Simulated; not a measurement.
Consider MnGa.

```yaml
crystal:
  lattice:
    - [4.29887, 0.00000, 0.00000]
    - [0.00000, 4.29887, 0.00000]
    - [0.00000, 0.00000, 5.49082]
  atoms:
    - { symbol: Mn, position: [0.50000, 0.00000, 0.47832] }
    - { symbol: Mn, position: [0.00000, 0.50000, 0.47832] }
    - { symbol: Mn, position: [0.50000, 0.50000, 0.25552] }
    - { symbol: Ga, position: [0.50000, 0.50000, 0.73525] }
    - { symbol: Ga, position: [0.50000, 0.00000, 0.00610] }
    - { symbol: Ga, position: [0.00000, 0.50000, 0.00610] }
```

Space group P4mm; a structure generated by program, which may or may not match a known phase; the SCF solution may not be the lowest one; the program warned that another magnetic order may lie lower; spin-polarised.

Computed with DFT PBE, scalar-relativistic, plane waves, PAW.

What can the converged valence pseudo-density, electron localisation function and spin density tell about the bonding?

Answer. Mn–Ga (2.59 Å): ρ is about 0.32 e/Å³ halfway; the ELF is about 0.40 at the midpoint.
The largest spin moments sit on Mn: +3.1 μB (×2) and −2.1 μB in one cell of 6 atoms: ferrimagnetic (opposed moments on unlike sites) in this solution. The cell of the calculation (6 atoms) carries 4.4 μB of net spin moment.

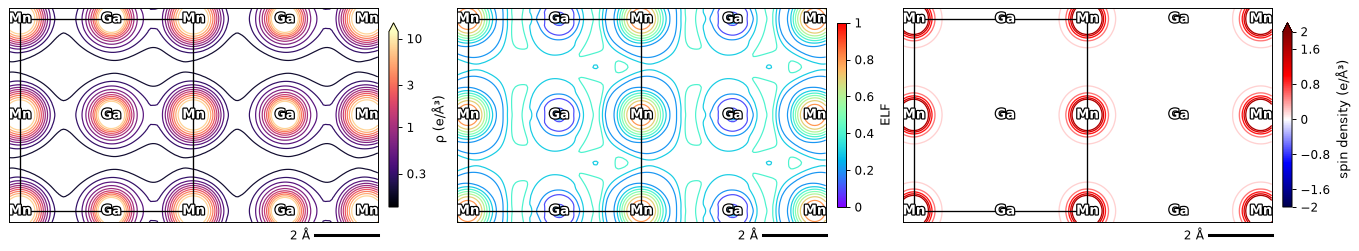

Computed valence pseudo-density, electron localisation function and spin density on the (11̄0) plane of the conventional cell, in this order. 

In a PAW calculation such maps are meaningful between the atoms, not at the nuclei.

The PBE cell relaxation behind this (6 atoms in its input) needed 6 min (wall time) on 4 threads of Intel Xeon Platinum 8259CL (Skylake/Cascade Lake), with a peak memory of 1.1 GiB. The command was `dft run input.yaml --threads 4 --pin off --max-ram 8192MiB --backend cpu --events-out ev --progress --plain --runs-dir out`. The host was shared with other jobs. The program was a development build.
